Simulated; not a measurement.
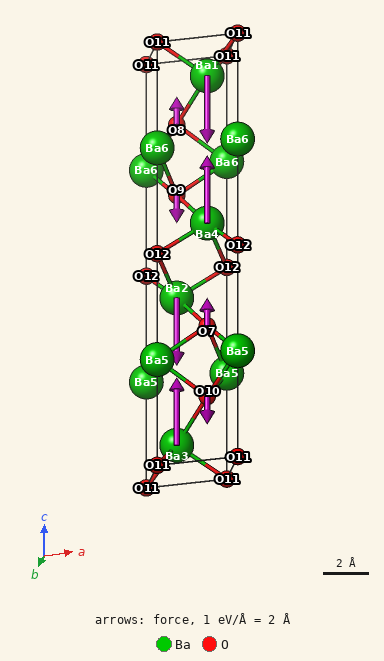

Starting geometry of a crystal of BaO (a generated structure, set up in P6_3/mmc) (coarse preliminary run) with the computed forces as purple arrows. The picture is a ball-and-stick view of the cell of the calculation, seen from a free direction.

All numbers below come from an electronic-structure code, DFT PBE, scalar-relativistic, plane waves, PAW.

Input
```yaml
crystal:
  lattice:
    - [3.91097794, 0.0, 0.0]
    - [-1.95548897, 3.38700625, 0.0]
    - [0.0, 0.0, 19.62172218]
  atoms:
    - { symbol: Ba, position: [0.66666667, 0.33333333, 0.923832] }
    - { symbol: Ba, position: [0.33333333, 0.66666667, 0.423832] }
    - { symbol: Ba, position: [0.33333333, 0.66666667, 0.076168] }
    - { symbol: Ba, position: [0.66666667, 0.33333333, 0.576168] }
    - { symbol: Ba, position: [0.0, 0.0, 0.25] }
    - { symbol: Ba, position: [0.0, 0.0, 0.75] }
    - { symbol: O, position: [0.66666667, 0.33333333, 0.33353999] }
    - { symbol: O, position: [0.33333333, 0.66666667, 0.83353999] }
    - { symbol: O, position: [0.33333333, 0.66666667, 0.66646001] }
    - { symbol: O, position: [0.66666667, 0.33333333, 0.16646001] }
    - { symbol: O, position: [0.0, 0.0, 0.0] }
    - { symbol: O, position: [0.0, 0.0, 0.5] }
basis:
  ecutwfc: 420
kpoints:
  mp_grid: { grid: [6, 6, 1] }
hamiltonian:
  xc: pbe
scf:
  occupations: { method: gaussian, width: 0.1 }
  lower_state_search: "off"
output:
  forces: true
  stress: true
  eigenvalues: true
relax:
  adjacent_minimum: "off"
  f_tol: 0.04
  max_steps: 70
  cell: { stress_tol: 0.4 }
```

Command:
```bash
dft run input.yaml --threads 1 --pin off --max-ram 2560MiB --backend cpu --events-out ev --progress --plain --runs-dir out
```

**Is this structure relaxed? If not, where do the atoms go?**

It isn't relaxed: the largest force vector, on Ba atoms, is 1.58 eV/Å. The atoms end up moving mostly along the starting forces (cosine between the two patterns 0.97). The energy falls by 0.457 eV per cell of the calculation in 3 accepted moves (4 points after the start). Largest force component: 1.6 eV/Å at the start, 0.0064 eV/Å at the end. Pressure: −0.31 GPa at the start and −0.04 GPa at the end. At 1 point the geometry stayed and the basis and grid were re-selected for the new cell (energy shift of 4.2 meV per cell of the calculation at most each time). The largest moves relative to the cell, 0.13 Å, are those of Ba1, Ba2, Ba3 and Ba4. Ba3 goes along +c. Largest moves by element: Ba 0.13 Å, O 0.02 Å. The volume changes by −1.0 %, with a = b 3.911 → 3.896 Å (−0.4 %), c 19.622 → 19.566 Å (−0.3 %). Some distances before and after: Ba1–O8 2.870 → 2.769 Å, Ba1–O11 2.708 → 2.774 Å. Bond angles that change, for instance: O9–Ba4–O12 175.4° → 179.8°, Ba2–O7–Ba2 85.9° → 89.4°, O9–Ba4–O9 85.9° → 89.4°. The space group stays P6_3/mmc (No. 194).

The PBE cell relaxation behind this (12 atoms in its input) needed 37 s on one thread of Intel Xeon Platinum 8488C (Sapphire Rapids), with a peak memory of 0.55 GiB. The host was shared with other jobs. The program was a development build.
